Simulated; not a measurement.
Geometry relaxation, with input and output: ZnO

- system: ZnO (Fmm2, 2 atoms in the cell)
- method: DFT PBE, scalar-relativistic, plane waves, PAW, no spin polarisation

The structure was made by a generator, so it may or may not be a known phase. Figures and captions count atoms from 1; the log counts them from 0 in places.

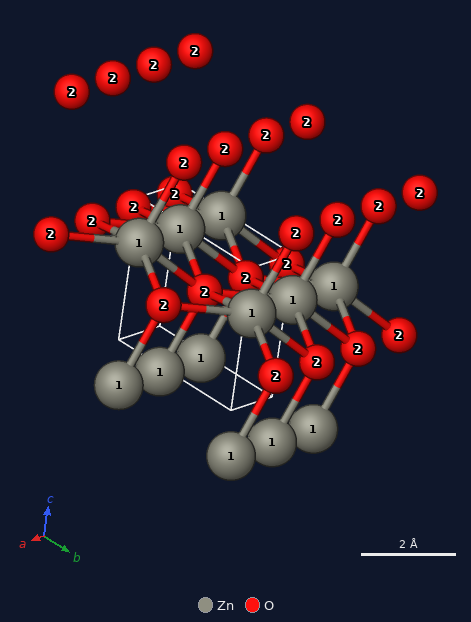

Fig. 1: The structure as given in the input (ball-and-stick view of the reduced cell, repeated 3 × 2 × 2, seen slightly off an axis; atoms are numbered from 1 in the order of the input). Near neighbours in the crystal (not all of them lie inside the picture): Zn has 5 O at 2.03 to 2.12 Å; O has 5 Zn at 2.03 to 2.12 Å.

Results in brief

| quantity | value |
| --- | --- |
| outcome | converged |
| space group (tolerance 0.01 Å) | Fmm2 (42) → I4mm (107) |
| electrons treated | 18 |
| free energy | −3886.5631 eV |
| Fermi energy | 8.684 eV |
| gap on the k-point mesh | 0.47 eV |
| pressure | 0.00 GPa |
| final volume | 21.55 Å³ |
| largest force (length of the vector) at the end | under 0.001 eV/Å |
| final cell | a = 3.271 Å, b = 3.271 Å, c = 2.912 Å, α = 63.59°, β = 63.56°, γ = 52.86° |
| hardware | 1 thread of Arm Neoverse V2, 24 GiB of memory available, shared host |
| wall time | 1.8 min |
| peak memory | 0.51 GiB |

The input
```yaml
crystal:
  lattice:
    - [0.0, 2.0612246834, 2.5415238443]
    - [2.0564655716, 0.0, 2.5415238443]
    - [2.0564655716, 2.0612246834, 0.0]
  atoms:
    - { symbol: Zn, position: [0.4495519473, 0.4495519473, 0.5504480527] }
    - { symbol: O, position: [0.0504480527, 0.0504480527, 0.9495519473] }
basis:
  ecutwfc: 420
kpoints:
  mp_grid: { grid: [16, 16, 16] }
hamiltonian:
  xc: pbe
scf:
  occupations: { method: fixed }
output:
  forces: true
  stress: true
  eigenvalues: true
  write_density: true
  write_potential: true
  elf: true
  volumetric_format: npy
relax:
  adjacent_minimum: "off"
  f_tol: 0.001
  max_steps: 60
  cell: { stress_tol: 0.01 }
```

Command:
```bash
dft run input.yaml --threads 1 --pin off --max-ram 2560MiB --backend cpu --events-out ev --progress --plain --runs-dir out
```

What the program printed
```
Engine: dft, aarch64-unknown-linux-gnu
Pseudopotentials: kind: paw
Pseudopotential: Zn, paw, valence charge 12, recommended cutoff 420 eV (normal), Zn.paw
Pseudopotential: O, paw, valence charge 6, recommended cutoff 420 eV (normal), O.paw
Functional definition: PBE
  parameter kappa = 0.804
  parameter beta = 0.06672455060314922
  exchange = pbe_x(kappa = kappa, mu = beta*pi^2/3)
  correlation = pbe_c(beta = beta)
Crystal: 2 atoms, lattice volume = 21.546 Å³
Basis set: ecut = 420 eV, 421 PW (Γ), exchange–correlation on 48×48×40 points (8 copies of the dense FFT grid, shifted against one another)
Bands: 13, of which v1, the nominal top of the filled ones, is band 9 counted from 1 (8 counted from 0)
Symmetry: 4 space group operations
Space group: Fmm2 (ITA 42), of the structure as read, at distance tolerance 2.8e-5 Å
k-points: 621 of 4096 (time reversal used)
Non-local potential: Zn, projectors of the file, l = 0: 2, l = 1: 2, l = 2: 3, l = 3: 1
Non-local potential: O, projectors of the file, l = 0: 2, l = 1: 2, l = 2: 1
PAW form: soft (Blöchl's): semilocal exchange-correlation on the pseudo side does not see the compensation charge
PAW one-centre angular grid: Zn, 590 points (default); XC on 64 Gauss nodes
PAW one-centre angular grid: O, 110 points (default); XC on 64 Gauss nodes
Initial density: superposition of atomic densities (neutral atoms: chi_scale 0, normalization atom), corrected by the library's trained network
Initial wavefunctions: pseudopotential atomic-orbital guess
Functional: x = pbe(κ = 0.804, μ = 0.2195149727645171), c = pbe(β = 0.06672455060314922)
SCF iter   1: F=—  HF=-3886.562460 eV  |F-HF|=—  |Δ(HF+E_count)|=         —  Δρ=1.22e-3  dr2=9.79e-5  ethr=1.77e-3  ⟨swp⟩=5.0  Hψ=39384  notcnv=0  defer=1229
preconditioner: auto → none  [insulator: Δε(μ)=0.469 eV  Ē_g=15.564 eV  n_scr=10 (ndim 8)  ℏωp=33.9 eV  f_vac=0.000  ε∞_Penn≈5.8]
SCF iter   2: F=—  HF=-3886.563078 eV  |F-HF|=—  |Δ(HF+E_count)|=   6.18e-4  Δρ=6.50e-4  dr2=2.47e-5  ethr=5.44e-7  ⟨swp⟩=2.8  Hψ=22035  notcnv=0  defer=1242
SCF iter   3: F=—  HF=-3886.563119 eV  |F-HF|=—  |Δ(HF+E_count)|=   4.11e-5  Δρ=3.36e-4  dr2=1.19e-5  ethr=1.37e-7  ⟨swp⟩=2.0  Hψ=13338  notcnv=0  defer=1242
SCF iter   4: F=—  HF=-3886.563130 eV  |F-HF|=—  |Δ(HF+E_count)|=   1.08e-5  Δρ=6.77e-5  dr2=8.22e-7  ethr=6.64e-8  ⟨swp⟩=2.0  Hψ=12909  notcnv=0  defer=1242
iter 5 did not close the SCF: its close was put off for the readings that it lacked (scf_convergence_deferred on its scf_iter line)
SCF iter   5: F=-3886.563130 eV  HF=-3886.563130 eV  |F-HF|=1.69e-8  |Δ(HF+E_count)|=   1.17e-7  Δρ=2.59e-5  dr2=7.01e-8  ethr=4.57e-9  ⟨swp⟩=2.7  Hψ=13478  notcnv=0  defer=1242
SCF iter   6: F=-3886.563130 eV  HF=-3886.563130 eV  |F-HF|=1.33e-8  |Δ(HF+E_count)|=   3.43e-8  Δρ=9.71e-6  dr2=8.42e-9  ethr=3.90e-10  ⟨swp⟩=8.6  Hψ=57552  notcnv=0
SCF 1 converged in 6 iterations: F = -3886.563130 eV  dr2 = 8.42e-9
  greatest PAW one-centre occupation: 0.992 electrons in one spin orbital (limit 2), on the Zn atom at site 0 (counted from 0), in its partial waves of l = 2
relax step   1: F+E_penalty+E_count = -3886.56312973 eV  Δ(F+E_penalty+E_count) = +0.000e0 eV  max|allowed force component| = 7.381e-4 eV/Å  Δτ_max = 0.0000 Å  P = +0.017 GPa  Ω = 21.546 Å³  (6 SCF iters, dr2 threshold 1.00e-7 eV, accepted)
Crystal: 2 atoms, lattice volume = 21.548 Å³
Initial density: handed on by an earlier stage of this run
Initial wavefunctions: those handed on with the density
iter 1 solved again at ethr=1.18e-10 eV; its pass at ethr=3.10e-3 eV (dr2=2.12e-8 eV) is discarded
SCF iter   1: F=—  HF=-3886.563118 eV  |F-HF|=—  |Δ(HF+E_count)|=         —  Δρ=1.44e-5  dr2=2.11e-8  ethr=1.18e-10  ⟨swp⟩=2.1  Hψ=46102  notcnv=0
preconditioner: auto → none  [insulator: Δε(μ)=0.471 eV  Ē_g=15.560 eV  n_scr=10 (ndim 8)  ℏωp=33.9 eV  f_vac=0.000  ε∞_Penn≈5.8]
SCF iter   2: F=-3886.563123 eV  HF=-3886.563123 eV  |F-HF|=3.30e-9  |Δ(HF+E_count)|=   4.72e-6  Δρ=6.25e-6  dr2=2.85e-9  ethr=3.37e-11  ⟨swp⟩=5.5  Hψ=47672  notcnv=0
SCF 2 converged in 2 iterations: F = -3886.563123 eV  dr2 = 2.85e-9
relax step   2: F+E_penalty+E_count = -3886.56312316 eV  Δ(F+E_penalty+E_count) = +6.564e-6 eV  max|allowed force component| = 6.840e-4 eV/Å  Δτ_max = 0.0000 Å  P = +0.007 GPa  Ω = 21.548 Å³  energy of the carried Pulay correction = -6.948e-6 eV  (2 SCF iters, dr2 threshold 6.07e-9 eV, accepted)
Crystal: 2 atoms, lattice volume = 21.552 Å³
iter 1 solved again at ethr=1.45e-9 eV; its pass at ethr=3.10e-3 eV (dr2=2.60e-7 eV) is discarded
SCF iter   1: F=—  HF=-3886.563101 eV  |F-HF|=—  |Δ(HF+E_count)|=         —  Δρ=5.31e-5  dr2=2.23e-7  ethr=1.45e-9  ⟨swp⟩=2.2  Hψ=46901  notcnv=0  defer=4
preconditioner: auto → none  [insulator: Δε(μ)=0.470 eV  Ē_g=15.559 eV  n_scr=10 (ndim 8)  ℏωp=33.9 eV  f_vac=0.000  ε∞_Penn≈5.8]
SCF iter   2: F=—  HF=-3886.563105 eV  |F-HF|=—  |Δ(HF+E_count)|=   4.64e-6  Δρ=2.18e-5  dr2=2.55e-8  ethr=1.24e-9  ⟨swp⟩=2.1  Hψ=12074  notcnv=0  defer=4
SCF iter   3: F=—  HF=-3886.563105 eV  |F-HF|=—  |Δ(HF+E_count)|=  8.24e-10  Δρ=8.88e-6  dr2=9.15e-9  ethr=1.92e-11  ⟨swp⟩=8.9  Hψ=59803  notcnv=0
SCF iter   4: F=-3886.563105 eV  HF=-3886.563105 eV  |F-HF|=1.59e-11  |Δ(HF+E_count)|=   1.86e-9  Δρ=2.29e-6  dr2=4.57e-10  ethr=1.92e-11  ⟨swp⟩=6.5  Hψ=39919  notcnv=0
SCF 3 converged in 4 iterations: F = -3886.563105 eV  dr2 = 4.57e-10
relax step   3: F+E_penalty+E_count = -3886.56310516 eV  Δ(F+E_penalty+E_count) = +1.801e-5 eV  max|allowed force component| = 1.810e-4 eV/Å  Δτ_max = 0.0001 Å  P = -0.019 GPa  Ω = 21.552 Å³  energy of the carried Pulay correction = -2.642e-5 eV  (4 SCF iters, dr2 threshold 3.46e-9 eV, accepted)
iter 1 solved again at ethr=6.19e-10 eV; its pass at ethr=3.10e-3 eV (dr2=1.11e-7 eV) is discarded
SCF iter   1: F=—  HF=-3886.563100 eV  |F-HF|=—  |Δ(HF+E_count)|=         —  Δρ=4.23e-5  dr2=8.93e-8  ethr=6.19e-10  ⟨swp⟩=3.0  Hψ=49671  notcnv=0  defer=4
SCF iter   2: F=—  HF=-3886.563104 eV  |F-HF|=—  |Δ(HF+E_count)|=   4.69e-6  Δρ=1.91e-5  dr2=1.52e-8  ethr=4.96e-10  ⟨swp⟩=2.1  Hψ=12587  notcnv=0  defer=4
SCF iter   3: F=—  HF=-3886.563104 eV  |F-HF|=—  |Δ(HF+E_count)|=  9.43e-10  Δρ=5.55e-6  dr2=4.87e-9  ethr=2.26e-11  ⟨swp⟩=8.4  Hψ=56876  notcnv=0
SCF iter   4: F=-3886.563104 eV  HF=-3886.563104 eV  |F-HF|=8.12e-10  |Δ(HF+E_count)|=   1.23e-9  Δρ=2.25e-6  dr2=8.11e-10  ethr=2.26e-11  ⟨swp⟩=6.4  Hψ=39006  notcnv=0
SCF 4 converged in 4 iterations: F = -3886.563104 eV  dr2 = 8.11e-10
relax step   4: F+E_penalty+E_count = -3886.56310420 eV  Δ(F+E_penalty+E_count) = +9.561e-7 eV  max|allowed force component| = 7.148e-4 eV/Å  Δτ_max = 0.0001 Å  P = -0.019 GPa  Ω = 21.552 Å³  energy of the carried Pulay correction = -2.838e-5 eV  (4 SCF iters, dr2 threshold 4.07e-9 eV, accepted)
Crystal: 2 atoms, lattice volume = 21.549 Å³
iter 1 solved again at ethr=1.07e-9 eV; its pass at ethr=3.10e-3 eV (dr2=1.93e-7 eV) is discarded
SCF iter   1: F=—  HF=-3886.563114 eV  |F-HF|=—  |Δ(HF+E_count)|=         —  Δρ=4.74e-5  dr2=1.56e-7  ethr=1.07e-9  ⟨swp⟩=2.4  Hψ=47628  notcnv=0  defer=4
SCF iter   2: F=—  HF=-3886.563119 eV  |F-HF|=—  |Δ(HF+E_count)|=   4.66e-6  Δρ=1.98e-5  dr2=1.83e-8  ethr=8.65e-10  ⟨swp⟩=2.0  Hψ=11534  notcnv=0  defer=4
SCF iter   3: F=—  HF=-3886.563119 eV  |F-HF|=—  |Δ(HF+E_count)|=  8.68e-10  Δρ=7.73e-6  dr2=5.63e-9  ethr=1.53e-11  ⟨swp⟩=8.9  Hψ=59507  notcnv=0
SCF iter   4: F=-3886.563119 eV  HF=-3886.563119 eV  |F-HF|=2.36e-10  |Δ(HF+E_count)|=   2.41e-9  Δρ=2.09e-6  dr2=4.61e-10  ethr=1.53e-11  ⟨swp⟩=6.5  Hψ=39461  notcnv=0
SCF 5 converged in 4 iterations: F = -3886.563119 eV  dr2 = 4.61e-10
relax step   5: F+E_penalty+E_count = -3886.56311909 eV  Δ(F+E_penalty+E_count) = -1.489e-5 eV  max|allowed force component| = 2.859e-5 eV/Å  Δτ_max = 0.0001 Å  P = -0.001 GPa  Ω = 21.549 Å³  energy of the carried Pulay correction = -1.416e-5 eV  (4 SCF iters, dr2 threshold 2.75e-9 eV, accepted)
Initial wavefunctions: pseudopotential atomic-orbital guess (no wavefunctions were taken with the density)
iter 1 solved again at ethr=3.56e-8 eV; its pass at ethr=3.10e-3 eV (dr2=6.42e-6 eV) is discarded
SCF iter   1: F=—  HF=-3886.563128 eV  |F-HF|=—  |Δ(HF+E_count)|=         —  Δρ=7.59e-6  dr2=1.84e-9  ethr=3.56e-8  ⟨swp⟩=3.0  Hψ=63271  notcnv=0  defer=1232
SCF iter   2: F=—  HF=-3886.563133 eV  |F-HF|=—  |Δ(HF+E_count)|=   4.79e-6  Δρ=3.94e-6  dr2=6.83e-10  ethr=1.02e-11  ⟨swp⟩=2.1  Hψ=13847  notcnv=0  defer=338
SCF iter   3: F=—  HF=-3886.563133 eV  |F-HF|=—  |Δ(HF+E_count)|=   1.31e-9  Δρ=2.03e-6  dr2=2.98e-10  ethr=3.80e-12  ⟨swp⟩=2.0  Hψ=13514  notcnv=0  defer=338
SCF iter   4: F=—  HF=-3886.563133 eV  |F-HF|=—  |Δ(HF+E_count)|=  2.94e-10  Δρ=2.32e-7  dr2=2.96e-12  ethr=1.66e-12  ⟨swp⟩=2.0  Hψ=13662  notcnv=0  defer=337
SCF iter   5: F=-3886.563133 eV  HF=-3886.563133 eV  |F-HF|=9.09e-13  |Δ(HF+E_count)|=  4.09e-12  Δρ=9.45e-8  dr2=5.14e-13  ethr=1.00e-12  ⟨swp⟩=6.9  Hψ=39885  notcnv=0
SCF 6 converged in 5 iterations: F = -3886.563133 eV  dr2 = 5.14e-13
relax step   6: F+E_penalty+E_count = -3886.56313275 eV  Δ(F+E_penalty+E_count) = -1.366e-5 eV  max|allowed force component| = 1.533e-5 eV/Å  Δτ_max = 0.0000 Å  P = -0.000 GPa  Ω = 21.549 Å³  stress off target by 7.55e-3 GPa  SCF on the basis re-selected at this cell (its energy is not comparable with the rows above)  (5 SCF iters)
```

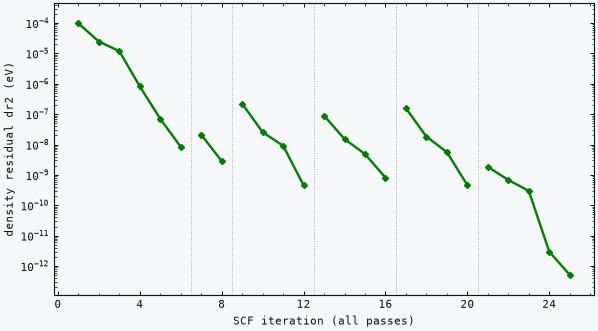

Fig. 2: Convergence of the self-consistent field: density residual dr2 against the SCF iteration. The dotted lines part the SCF passes of the relaxation: geometry steps, rejected trials and re-solves on a re-selected basis. The 6 passes take 2 to 6 iterations each, 25 in all.

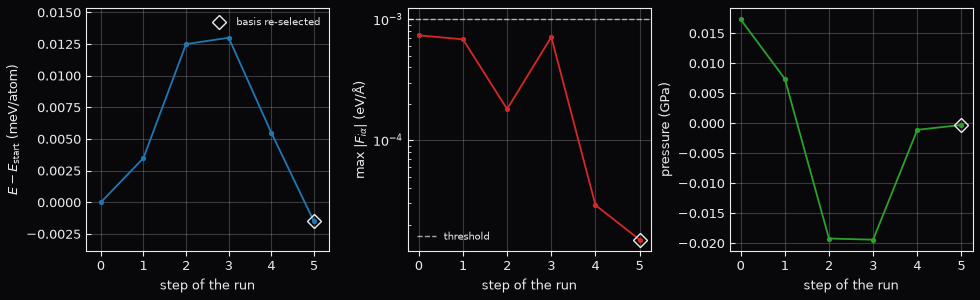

Fig. 3: Progress of the relaxation, step by step (the first geometry is step 0 here and step 1 in the log). Over 4 geometry steps the energy rises by next to nothing (0.0 meV per atom). The largest force component goes from 0.00074 to under 0.0001 eV/Å. The pressure goes from 0.02 to 0.00 GPa. No atom moves by more than 0.005 Å relative to the cell. The space group (tolerance 0.01 Å) goes from Fmm2 (No. 42) to I4mm (No. 107). A last SCF at the same geometry on a re-selected plane-wave basis shifts the energy by next to nothing (0.0 meV per atom). (Atoms are counted from 1 in the order of the input.)

```
basis re-selected at this cell: Δ(F+E_penalty+E_count) = -1.366e-5 eV, ΔP = +0.001 GPa vs the last step (what re-selecting the basis moved, of the pressure what is left beyond the Pulay correction that the steps carried, after the strain that the cell walked since its last selection, with what the two solves' SCF thresholds leave and, on support functions, any second-order correction that the steps lacked; it is no measure of the basis error at this ecutwfc). This SCF's stress stands 7.55e-3 GPa from its target on what of the cell is left free (relax.cell.stress_tol is 1.00e-2 GPa) and its largest allowed force component is 1.53e-5 eV/Å (relax.f_tol is 1.00e-3 eV/Å): within both
SCF converged after 5 iterations
Free energy (F): -3886.563133 eV
Harris-Foulkes:  -3886.563133 eV  (|F-HF|=9.09e-13)
Internal energy: -3886.563133 eV  (E = F + TS)
E sigma→0 (E₀):  -3886.563133 eV
Fermi energy:    8.684205 eV
--- Per-component energies (eV) ---
  E_band       = 56.170471
  E_kinetic    = 305.339892
  E_local      = -1829.204427  (includes V_loc(G=0)·N_el)
  E_nonlocal   = 668.606435
  E_hartree    = 749.026627
  E_xc         = -209.700834
  E_vxc        = -144.623061  (∫ρ·V_xc dr)
  E_paw        = -1991.449194  (= ΣΔE_a)
  E_vpaw       = -442.003610  (= ΣTr[D̂ρ^β])
  E_aug_tail   = 0.002002  (compensation charges beyond the density's cutoff)
  E_ewald      = -1579.183634
  E_smearing   = -0.000000  (= −TS)
  E_closure    = 0.000000  (closes the sum)
  Σ components = -3886.563133   (vs F -3886.563133, Δ=0.00e0)
--- Forces (eV/Å), atoms counted from 1 ---
  atom   1  Zn     0.00000000    -0.00000000    -0.00001533
  atom   2  O      0.00000000    -0.00000000     0.00001533
  max |Σ_I F_I| component: 3.41e-10 eV/Å
--- Stress (GPa, compression-positive) ---
        0.007551       0.000000      -0.000000
        0.000000      -0.007233      -0.000000
       -0.000000      -0.000000      -0.001135
  P = ⅓ Tr σ = -0.0003 GPa (-0.003 kbar)
--- Band table (eV; the first three rows and the last of 621) ---
  k-point 0: bands = ["-9.5438", "3.0229", "3.5354", "3.5829", "3.5850", "4.0706", "7.6655", "7.6671", "8.2054", "9.1548", "22.7327", "24.9000", "24.9002"]
  k-point 1: bands = ["-9.5079", "3.0124", "3.4994", "3.5799", "3.6121", "4.0480", "7.2916", "7.7093", "8.1236", "9.6248", "22.4480", "24.1224", "24.9138"]
  k-point 2: bands = ["-9.4038", "2.9651", "3.4403", "3.5581", "3.6598", "3.9978", "6.6042", "7.8282", "8.0342", "10.4477", "21.5227", "23.2239", "24.9156"]
  k-point 620: bands = ["-8.7090", "2.9008", "3.3558", "4.0957", "4.0960", "4.1304", "4.2981", "6.6132", "6.6174", "12.9852", "17.2896", "21.3398", "24.9310"]
--- Relaxed structure (5 steps of the walk, 5 accepted, 1 SCFs on fresh bases) ---
  F+E_penalty+E_count = -3886.56313275 eV   max|allowed force component| = 1.533e-5 eV/Å   (the final SCF, on the basis selected at the relaxed cell)
  cell:  # Å, volume = 21.5491 Å³
    - [4.0241486920628126e-19, 2.059544534416644, 2.541711162903624]
    - [2.0582692420771185, 7.98016080850551e-33, 2.541711162903624]
    - [2.0582692420771185, 2.059544534416644, 3.2561265395114373e-19]
  atoms:
    - { symbol: Zn, position: [0.4495277212149937, 0.44952772121499357, 0.5504722787850064] }
    - { symbol: O, position: [0.050472278785006375, 0.050472278785006264, 0.9495277212149937] }
```

Trajectory as extended XYZ (Å, eV, eV/Å), 6 frames, from step=1 to step=6
```
2
Lattice="0.0000 2.0612 2.5415 2.0565 0.0000 2.5415 2.0565 2.0612 0.0000" Properties=species:S:1:pos:R:3:forces:R:3 step=1 energy=-3886.56313 pressure_GPa=0.02
Zn    2.0565    2.0612    2.2851    0.0000   0.0000  -0.0007
O     2.0565    2.0612    0.2564    0.0000   0.0000   0.0007
2
Lattice="0.0000 2.0612 2.5416 2.0566 0.0000 2.5416 2.0566 2.0612 0.0000" Properties=species:S:1:pos:R:3:forces:R:3 step=2 energy=-3886.56312 pressure_GPa=0.01
Zn    2.0566    2.0612    2.2851    0.0000   0.0000  -0.0007
O     2.0566    2.0612    0.2565    0.0000   0.0000   0.0007
2
Lattice="0.0000 2.0608 2.5418 2.0572 0.0000 2.5418 2.0572 2.0608 0.0000" Properties=species:S:1:pos:R:3:forces:R:3 step=3 energy=-3886.56311 pressure_GPa=-0.02
Zn    2.0572    2.0608    2.2852    0.0000   0.0000   0.0002
O     2.0572    2.0608    0.2566    0.0000   0.0000  -0.0002
2
Lattice="0.0000 2.0602 2.5419 2.0578 0.0000 2.5419 2.0578 2.0602 0.0000" Properties=species:S:1:pos:R:3:forces:R:3 step=4 energy=-3886.56310 pressure_GPa=-0.02
Zn    2.0578    2.0602    2.2852    0.0000   0.0000   0.0007
O     2.0578    2.0602    0.2567    0.0000   0.0000  -0.0007
2
Lattice="0.0000 2.0595 2.5417 2.0583 0.0000 2.5417 2.0583 2.0595 0.0000" Properties=species:S:1:pos:R:3:forces:R:3 step=5 energy=-3886.56312 pressure_GPa=-0.00
Zn    2.0583    2.0595    2.2851    0.0000   0.0000   0.0000
O     2.0583    2.0595    0.2566    0.0000   0.0000   0.0000
2
Lattice="0.0000 2.0595 2.5417 2.0583 0.0000 2.5417 2.0583 2.0595 0.0000" Properties=species:S:1:pos:R:3:forces:R:3 step=6 energy=-3886.56313 pressure_GPa=-0.00
Zn    2.0583    2.0595    2.2851    0.0000   0.0000   0.0000
O     2.0583    2.0595    0.2566    0.0000   0.0000   0.0000
```

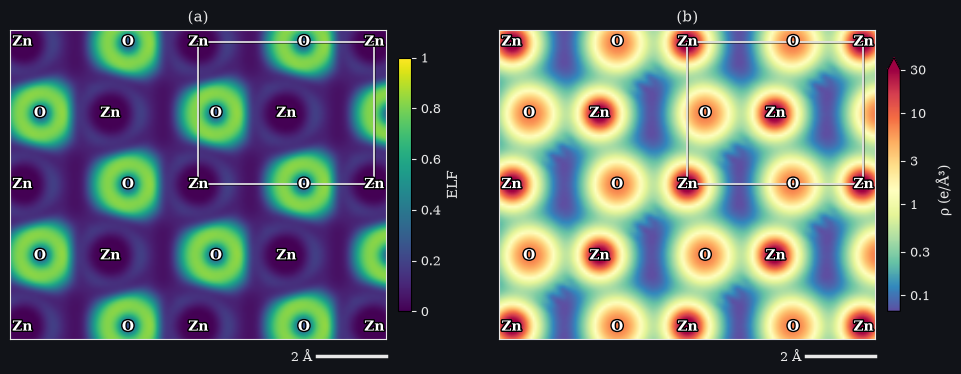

Fig. 4: (a) ELF; (b) valence electron density on the (11̄0) plane of the conventional cell. The plane passes through Zn and O nuclei. Zn–O (2.03 Å): ρ is about 0.53 e/Å³ halfway; the ELF is about 0.25 at the midpoint. Zn–O (2.12 Å): ρ at the midpoint is about 0.43 e/Å³; the ELF is about 0.20 at the midpoint. Away from the nuclei the density in this plane falls to 0.07 e/Å³ at its lowest. The fields are those of the smooth PAW valence density.

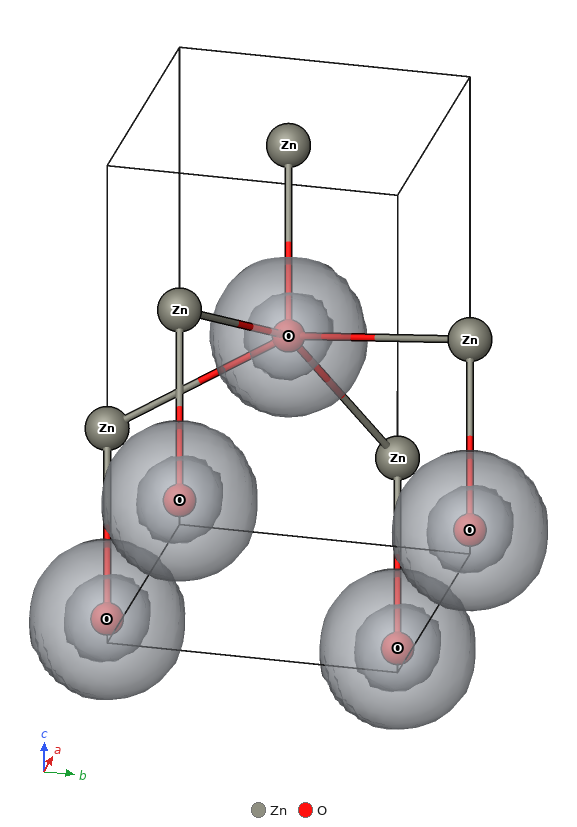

Fig. 5: Isosurface of the ELF at 0.75 (grey), seen at an oblique angle. Core shells and regions of very low density are left out. Sticks mark near contacts. The outline is the cell set on symmetry axes. Profiles from the grid: Zn–O (2.03 Å): the ELF is about 0.25 at the midpoint. Zn–O (2.12 Å): the ELF is about 0.20 at the midpoint.
